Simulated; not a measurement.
# Geometry relaxation of WSi2 (part 2 of 2)

WSi2 (3 atoms in the cell); DFT, PBE, PAW with the program's default frozen-core files, scalar-relativistic, no spin polarisation; cutoff 420 eV, 10×10×10 k-mesh, Fermi–Dirac smearing of 0.1 eV. The structure was built on a prototype by a generator; it need not be a known phase. Its volume is 0.90 times that of the source entry. It belongs to a series of runs on one base structure; here: fluorite relaxed under pressure, PAW files.

Geometry of the input (Å; fractional positions):
```
0.0000  2.6428  2.6428
2.6428  0.0000  2.6428
2.6428  2.6428  0.0000
W  0.0000  0.0000  0.0000
Si 0.2500  0.2500  0.2500
Si 0.7500  0.7500  0.7500
```

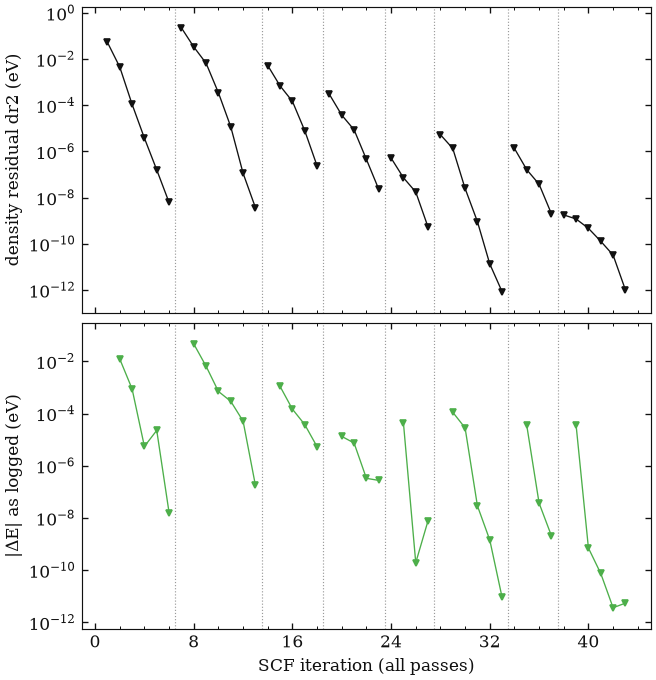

Figure 1. Convergence of the self-consistent field: density residual dr2 and size of the energy change against the SCF iteration. The dotted lines part the SCF passes of the relaxation: geometry steps, rejected trials and re-solves on a re-selected basis. The 8 passes take 4 to 7 iterations each, 43 in all.

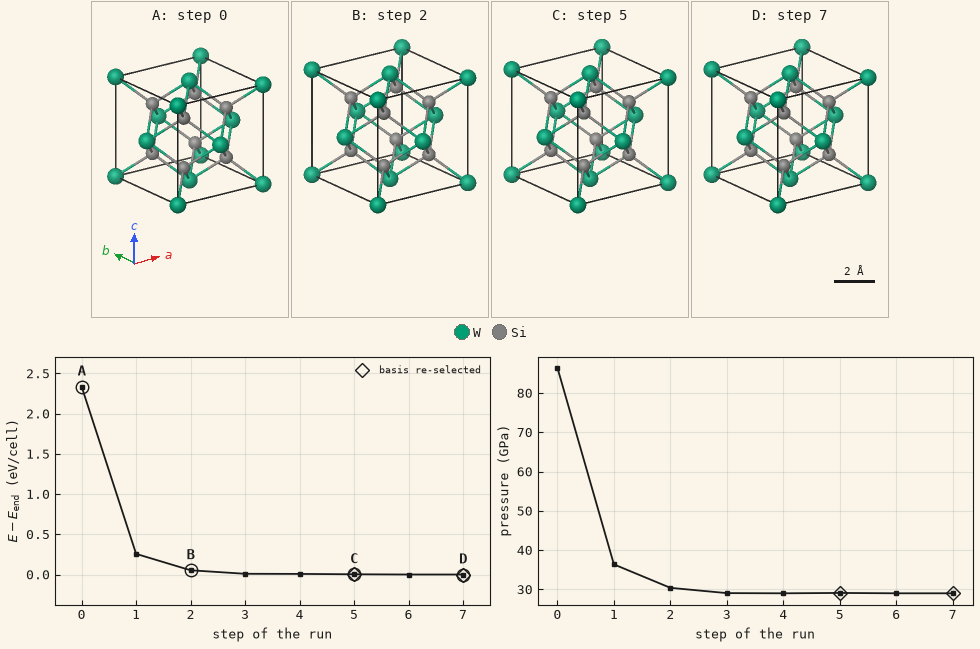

Figure 2. Frames of the relaxation (ball-and-stick view of the cell 4 times as large as that of the calculation, set on its symmetry axes, seen at an oblique angle) above the curves, on which the letters mark them (the first geometry is step 0 here and step 1 in the log).

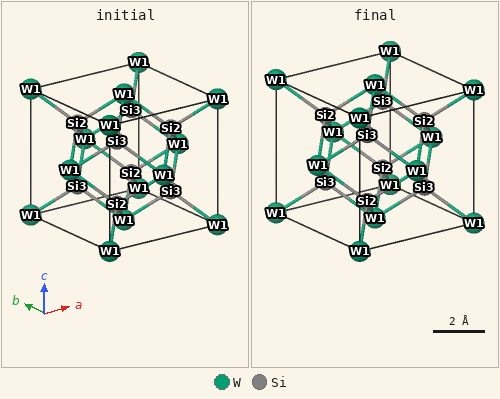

Figure 3. Before (left) and after (right) the relaxation, at one scale (ball-and-stick view of the cell 4 times as large as that of the calculation, set on its symmetry axes, seen at an oblique angle). Over 5 geometry steps the energy falls by 2.337 eV per cell of the calculation. All forces vanish by symmetry, so only the cell relaxes. The pressure goes from 86.42 to 29.00 GPa. 1 further SCF at an unchanged geometry re-selected the plane-wave basis for the new cell. The atoms keep their places relative to the cell (all moves are under 0.005 Å). The volume changes by +18.7 %, with a = b = c 5.286 → 5.597 Å (+5.9 %). Distances before and after: W1–Si2 2.289 → 2.423 Å. The space group stays Fm-3m (No. 225). The energy change given includes the shifts at the re-selections in mid-walk, which come without any move. A last SCF at the same geometry on a re-selected plane-wave basis shifts the energy by next to nothing (0.0 meV per cell of the calculation). (Atoms are counted from 1 in the order of the input.)

```
basis re-selected at this cell: Δ(F+E_penalty+E_count) = -4.256e-10 eV, ΔP = +0.000 GPa vs the last step (what re-selecting the basis moved, of the pressure what is left beyond the Pulay correction that the steps carried, after the strain that the cell walked since its last selection, with what the two solves' SCF thresholds leave and, on support functions, any second-order correction that the steps lacked; it is no measure of the basis error at this ecutwfc). This SCF's stress stands 1.11e-3 GPa from its target on what of the cell is left free (relax.cell.stress_tol is 3.00e-2 GPa) and its largest allowed force component is 1.17e-16 eV/Å (relax.f_tol is 5.00e-3 eV/Å): within both
SCF converged after 6 iterations
Free energy (F): -11654.327724 eV
Harris-Foulkes:  -11654.327724 eV  (|F-HF|=3.64e-12)
Internal energy: -11654.262319 eV  (E = F + TS)
E sigma→0 (E₀):  -11654.295022 eV
Entropy (-TS):   -0.065405 eV (-21.802 meV/atom)
Fermi energy:    14.855437 eV
--- Per-component energies (eV) ---
  E_band       = -110.871915
  E_kinetic    = 547.981176
  E_local      = -1086.538352  (includes V_loc(G=0)·N_el)
  E_nonlocal   = 55.813885
  E_hartree    = 421.655173
  E_xc         = -382.845088
  E_vxc        = -339.759121  (∫ρ·V_xc dr)
  E_paw        = -9589.595536  (= ΣΔE_a)
  E_vpaw       = -131.679812  (= ΣTr[D̂ρ^β])
  E_aug_tail   = -0.000055  (compensation charges beyond the density's cutoff)
  E_ewald      = -1620.733524
  E_smearing   = -0.065405  (= −TS)
  E_closure    = 0.000000  (closes the sum)
  Σ components = -11654.327724   (vs F -11654.327724, Δ=0.00e0)
--- Forces (eV/Å), atoms counted from 1 ---
  atom   1  W     -0.00000000     0.00000000     0.00000000
  atom   2  Si     0.00000000     0.00000000     0.00000000
  atom   3  Si    -0.00000000    -0.00000000     0.00000000
  max |Σ_I F_I| component: 9.25e-17 eV/Å
--- Stress (GPa, compression-positive) ---
       29.001107      -0.000000       0.000000
       -0.000000      29.001107       0.000000
        0.000000       0.000000      29.001107
  P = ⅓ Tr σ = 29.0011 GPa (290.011 kbar)
--- Band table (eV; the first three rows and the last of 47) ---
  k-point 0: bands = ["-58.0724", "-22.5818", "-22.5818", "-22.5818", "1.7822", "9.6187", "9.6187", "9.6187", "13.2595", "13.4797", "13.4797", "18.7066", "18.7066", "18.7066", "19.8686"]
  k-point 1: bands = ["-58.0723", "-22.5873", "-22.5826", "-22.5826", "1.9455", "9.1728", "9.7082", "9.7082", "13.3292", "13.3292", "13.8687", "18.3710", "18.7258", "19.1270", "19.1270"]
  k-point 2: bands = ["-58.0721", "-22.6018", "-22.5848", "-22.5848", "2.4186", "8.3069", "9.9367", "9.9367", "13.0785", "13.0785", "15.0667", "16.4635", "18.3324", "18.3996", "18.3996"]
  k-point 46: bands = ["-58.0711", "-22.6267", "-22.6155", "-22.6031", "6.3325", "6.5210", "8.1645", "9.2338", "12.3875", "13.0249", "13.6072", "14.6651", "16.3671", "20.7614", "20.8375"]
--- Relaxed structure (6 steps of the walk, 6 accepted, 2 SCFs on fresh bases) ---
  F+E_penalty+E_count = -11654.32772406 eV   max|allowed force component| = 1.172e-16 eV/Å   (the final SCF, on the basis selected at the relaxed cell)
  cell:  # Å, volume = 43.8259 Å³
    - [-9.488140035364034e-34, 2.798338811799295, 2.798338811799295]
    - [2.798338811799295, -2.1316966552783292e-34, 2.798338811799295]
    - [2.798338811799295, 2.798338811799295, 2.4919553848379993e-34]
  atoms:
    - { symbol: W, position: [-1.7221079891122222e-33, 9.963038122425248e-34, 1.4668881994196113e-33] }
    - { symbol: Si, position: [0.25, 0.25, 0.25] }
    - { symbol: Si, position: [0.75, 0.75, 0.75] }
```

### File rho_z.tsv
```
# z_ang	rho[e/angstrom^3]
# format = dft-planar-average/11
# lattice	-0.000000000	2.798338812	2.798338812
# lattice	2.798338812	-0.000000000	2.798338812
# lattice	2.798338812	2.798338812	0.000000000
# sites	3
# site	74	0.000000000	-0.000000000	-0.000000000
# site	14	1.399169406	1.399169406	1.399169406
# site	14	4.197508218	4.197508218	4.197508218
0.000000	9.815277e-1
0.146572	9.668265e-1
0.293144	9.163538e-1
0.439717	8.219358e-1
0.586289	6.917468e-1
0.732861	5.520690e-1
0.879433	4.313762e-1
1.026005	3.452566e-1
1.172577	2.935868e-1
1.319150	2.667558e-1
1.465722	2.542745e-1
1.612294	2.494428e-1
1.758866	2.482694e-1
1.905438	2.481561e-1
2.052010	2.481561e-1
2.198583	2.482694e-1
2.345155	2.494428e-1
2.491727	2.542745e-1
2.638299	2.667558e-1
2.784871	2.935868e-1
2.931443	3.452566e-1
3.078016	4.313762e-1
3.224588	5.520690e-1
3.371160	6.917468e-1
3.517732	8.219358e-1
3.664304	9.163538e-1
3.810877	9.668265e-1
```

### File v_z.tsv
```
# z_ang	v_es[eV]	v_tot[eV]
# format = dft-planar-average/11
# xc	pbe
# density_cutoff_ev	1680
# datasets	W=:simpson_from_first_knot:soft	Si=:simpson_from_first_knot:soft
# lattice	-0.000000000	2.798338812	2.798338812
# lattice	2.798338812	-0.000000000	2.798338812
# lattice	2.798338812	2.798338812	0.000000000
# sites	3
# site	74	0.000000000	-0.000000000	-0.000000000
# site	14	1.399169406	1.399169406	1.399169406
# site	14	4.197508218	4.197508218	4.197508218
0.000000	1.484013e-1	-1.427590e1
0.146572	5.292360e-2	-1.427074e1
0.293144	-5.718637e-2	-1.414191e1
0.439717	6.050603e-2	-1.370603e1
0.586289	5.383804e-1	-1.279366e1
0.732861	1.424417e0	-1.135734e1
0.879433	2.677553e0	-9.515676e0
1.026005	4.180365e0	-7.449835e0
1.172577	5.772569e0	-5.366365e0
1.319150	7.357525e0	-3.374322e0
1.465722	8.930325e0	-1.430286e0
1.612294	1.043014e1	3.931417e-1
1.758866	1.168568e1	1.825004e0
1.905438	1.245837e1	2.628993e0
2.052010	1.245837e1	2.628993e0
2.198583	1.168568e1	1.825004e0
2.345155	1.043014e1	3.931417e-1
2.491727	8.930325e0	-1.430286e0
2.638299	7.357525e0	-3.374322e0
2.784871	5.772569e0	-5.366365e0
2.931443	4.180365e0	-7.449835e0
3.078016	2.677553e0	-9.515676e0
3.224588	1.424417e0	-1.135734e1
3.371160	5.383804e-1	-1.279366e1
3.517732	6.050603e-2	-1.370603e1
3.664304	-5.718637e-2	-1.414191e1
3.810877	5.292360e-2	-1.427074e1
```

### Trajectory as extended XYZ (Å, eV, eV/Å), 8 frames, from step=1 to step=8
```
3
Lattice="0.0000 2.6428 2.6428 2.6428 0.0000 2.6428 2.6428 2.6428 0.0000" Properties=species:S:1:pos:R:3:forces:R:3 step=1 energy=-11651.99060 pressure_GPa=86.42
W     0.0000    0.0000    0.0000    0.0000   0.0000   0.0000
Si    1.3214    1.3214    1.3214    0.0000   0.0000   0.0000
Si    3.9642    3.9642    3.9642    0.0000   0.0000   0.0000
3
Lattice="0.0000 2.7716 2.7716 2.7716 0.0000 2.7716 2.7716 2.7716 0.0000" Properties=species:S:1:pos:R:3:forces:R:3 step=2 energy=-11654.07103 pressure_GPa=36.36
W     0.0000    0.0000    0.0000    0.0000   0.0000   0.0000
Si    1.3858    1.3858    1.3858    0.0000   0.0000   0.0000
Si    4.1574    4.1574    4.1574    0.0000   0.0000   0.0000
3
Lattice="0.0000 2.7928 2.7928 2.7928 0.0000 2.7928 2.7928 2.7928 0.0000" Properties=species:S:1:pos:R:3:forces:R:3 step=3 energy=-11654.27504 pressure_GPa=30.39
W     0.0000    0.0000    0.0000    0.0000   0.0000   0.0000
Si    1.3964    1.3964    1.3964    0.0000   0.0000   0.0000
Si    4.1892    4.1892    4.1892    0.0000   0.0000   0.0000
3
Lattice="0.0000 2.7978 2.7978 2.7978 0.0000 2.7978 2.7978 2.7978 0.0000" Properties=species:S:1:pos:R:3:forces:R:3 step=4 energy=-11654.31870 pressure_GPa=29.05
W     0.0000    0.0000    0.0000    0.0000   0.0000   0.0000
Si    1.3989    1.3989    1.3989    0.0000   0.0000   0.0000
Si    4.1967    4.1967    4.1967    0.0000   0.0000   0.0000
3
Lattice="0.0000 2.7980 2.7980 2.7980 0.0000 2.7980 2.7980 2.7980 0.0000" Properties=species:S:1:pos:R:3:forces:R:3 step=5 energy=-11654.32025 pressure_GPa=29.00
W     0.0000    0.0000    0.0000    0.0000   0.0000   0.0000
Si    1.3990    1.3990    1.3990    0.0000   0.0000   0.0000
Si    4.1970    4.1970    4.1970    0.0000   0.0000   0.0000
3
Lattice="0.0000 2.7980 2.7980 2.7980 0.0000 2.7980 2.7980 2.7980 0.0000" Properties=species:S:1:pos:R:3:forces:R:3 step=6 energy=-11654.32482 pressure_GPa=29.09
W     0.0000    0.0000    0.0000    0.0000   0.0000   0.0000
Si    1.3990    1.3990    1.3990    0.0000   0.0000   0.0000
Si    4.1970    4.1970    4.1970    0.0000   0.0000   0.0000
3
Lattice="0.0000 2.7983 2.7983 2.7983 0.0000 2.7983 2.7983 2.7983 0.0000" Properties=species:S:1:pos:R:3:forces:R:3 step=7 energy=-11654.32772 pressure_GPa=29.00
W     0.0000    0.0000    0.0000    0.0000   0.0000   0.0000
Si    1.3992    1.3992    1.3992    0.0000   0.0000   0.0000
Si    4.1975    4.1975    4.1975    0.0000   0.0000   0.0000
3
Lattice="0.0000 2.7983 2.7983 2.7983 0.0000 2.7983 2.7983 2.7983 0.0000" Properties=species:S:1:pos:R:3:forces:R:3 step=8 energy=-11654.32772 pressure_GPa=29.00
W     0.0000    0.0000    0.0000    0.0000   0.0000   0.0000
Si    1.3992    1.3992    1.3992    0.0000   0.0000   0.0000
Si    4.1975    4.1975    4.1975    0.0000   0.0000   0.0000
```

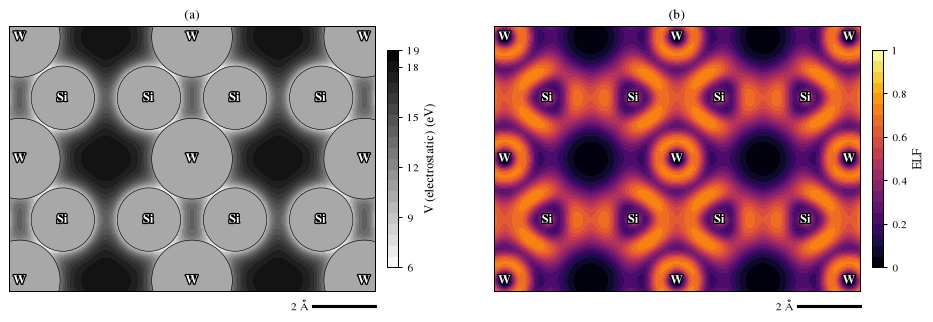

Figure 4. (a) electrostatic potential (local pseudopotential plus Hartree) felt by an electron; (b) electron localisation function on the (110) plane of the conventional cell. Grey discs, where drawn, cover atomic cores. The section cuts through W and Si sites. Si–W (2.42 Å): the ELF is about 0.45 at the midpoint. The strong features right at W lie inside the PAW spheres (semicore, d or f shells) and say nothing about bonding. Outside the cores the potential energy rises away from the atoms and is highest about 2.4 Å from the nearest atoms; outside the discs it spans about 12 eV, and its zero is arbitrary. In a PAW calculation such maps are meaningful between the atoms, not at the nuclei.

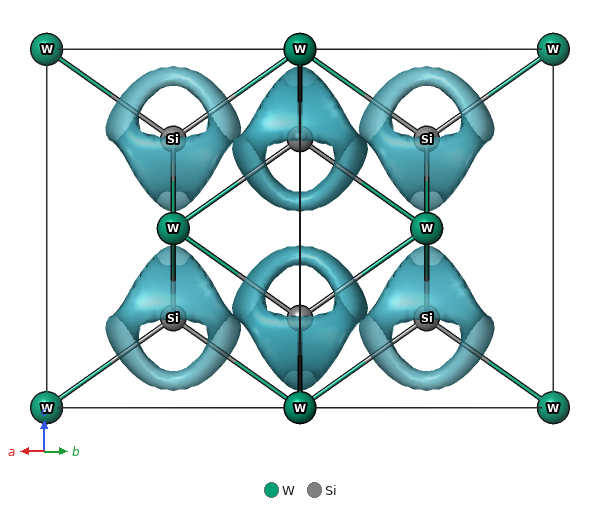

Figure 5. Isosurface of the ELF at 0.65 (cyan), seen along [110]. Only the valence region is drawn (cores and ρ < 0.01 e/Å³ removed). Sticks mark near contacts. The outline is the cell set on symmetry axes. Profiles from the grid: Si–W (2.42 Å): the ELF is about 0.45 at the midpoint.

The run behind this (3 atoms in its input) took 16 s on 2 threads of Intel Xeon at 2.5 GHz (Skylake/Cascade Lake), with a peak memory of 0.38 GiB. Command: `dft run input.yaml --threads 2 --pin off --max-ram 5120MiB --backend cpu --events-out ev --progress --plain --runs-dir out`. The host was shared with other jobs. The program was a development build.
